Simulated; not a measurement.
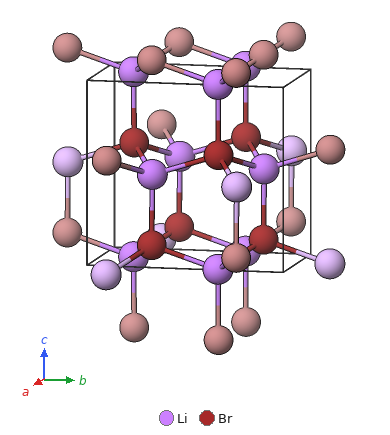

Ball-and-stick representation of a periodic structure, projected slightly off an axis. The conventional unit cell is outlined; an atom on or near a face, edge or corner is repeated at each equivalent position. Atoms of adjacent cells appear where they bond to atoms in the box, in fainter colours.

LiBr, space group Cmc2_1 (No. 36), a = 4.286 Å, b = 7.201 Å, c = 6.687 Å, α = 90.00°, β = 90.00°, γ = 90.00°. Provenance: a structure type filled with these elements by a generator (whether the compound takes this form wasn't checked). The cell was then strained or its atoms displaced on purpose. It was run through an electronic-structure code as a DFT input.

This one geometry was computed with an electronic-structure code (DFT, plane waves, PAW) at three levels of theory: r2SCAN, HSE06 and PBE. It was relaxed with r2SCAN and then strained.

Q: How does the band gap change with the level of theory?

A: PBE: a gap of 4.86 eV, direct; r2SCAN: a gap of 5.51 eV, direct; HSE06: a gap of 6.03 eV, direct.

Q: Collect the results in a table.

A:
| level | cutoff (eV) | k-mesh of the run's cell | gap (eV) | pressure (GPa) |
| --- | --- | --- | --- | --- |
| r2SCAN | 500 | 12×12×4 | 5.51 | -0.6 |
| HSE06 | 420 | 6×6×4 | 6.03 | -0.5 |
| PBE | 420 | 12×12×4 | 4.86 | -0.1 |

Gaps are taken on the k-mesh or band path of each run.

Wall-clock times with 4 atoms in the input: PBE single point, 7 s; r2SCAN single point, 15 s; HSE06 single point, 77 s. They ran on 4 threads (processor not recorded). Each time covers all that its run computed. The program was a development build.
